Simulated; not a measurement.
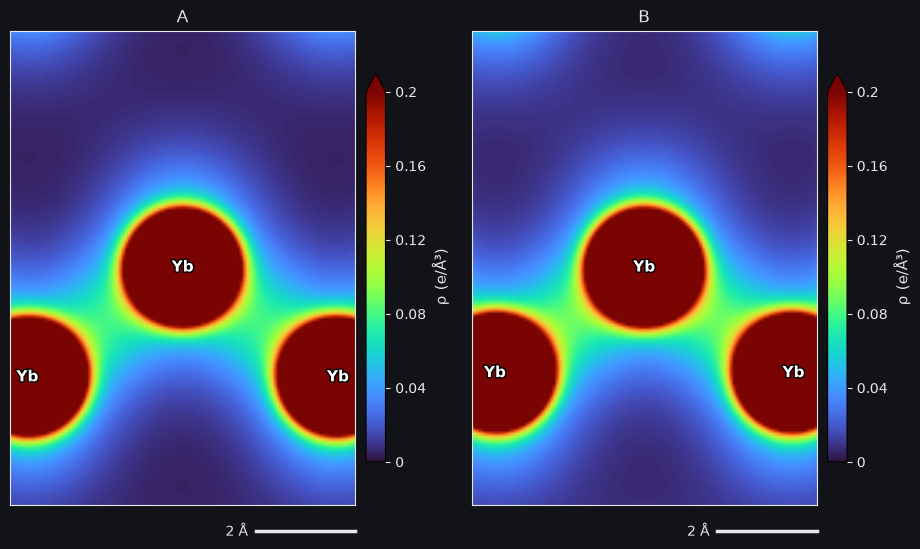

Yb. The valence electron density of two cells that differ in size, on the (011̄) plane of each (indices in the axes of the calculation cell), at one length scale and on one colour scale; one has 76.6 and the other 86.1 Å³ an atom.

Theory: DFT, r2SCAN, plane waves (500 eV) with PAW, scalar-relativistic.

The density is the valence pseudo-density of a PAW calculation; it isn't the true density close to the nuclei.

The larger cell:

```cif
data_structure
_symmetry_space_group_name_H-M 'P 1'
_symmetry_Int_Tables_number 1
_cell_length_a 6.2460
_cell_length_b 6.2460
_cell_length_c 6.2460
_cell_angle_alpha 60.000
_cell_angle_beta 60.000
_cell_angle_gamma 60.000
_cell_volume 172.30
loop_
_atom_site_label
_atom_site_type_symbol
_atom_site_fract_x
_atom_site_fract_y
_atom_site_fract_z
_atom_site_occupancy
Yb1 Yb 0.12500 0.12500 0.12500 1
Yb2 Yb 0.87500 0.87500 0.87500 1
```

The smaller cell: a = 6.005 Å, b = 6.005 Å, c = 6.005 Å, α = 60.00°, β = 60.00°, γ = 60.00°.

Q: Which panel shows the smaller cell, and what does the compression change?

A: Panel B is the smaller cell, by 11 % in volume. From the larger cell to the smaller, the shortest Yb–Yb contact goes from 3.82 to 3.68 Å, and the density at its midpoint from 0.08 to 0.09 e/Å³, the ELF there from 0.60 to 0.50; the pressure goes from −0.3 to 0.2 GPa.

Time and hardware: of two timed runs behind this (r2SCAN equation of state; inputs of 2 atoms), the shorter took 39 s of wall time and the longer 40 s, on one thread of Intel Xeon Platinum 8259CL (Skylake/Cascade Lake). Launch command: `dft run input.yaml --threads 1 --pin off --max-ram 3584MiB --backend cpu --events-out ev --progress --plain --runs-dir out`. The hosts were shared, so the times are rough. The program was a development build.
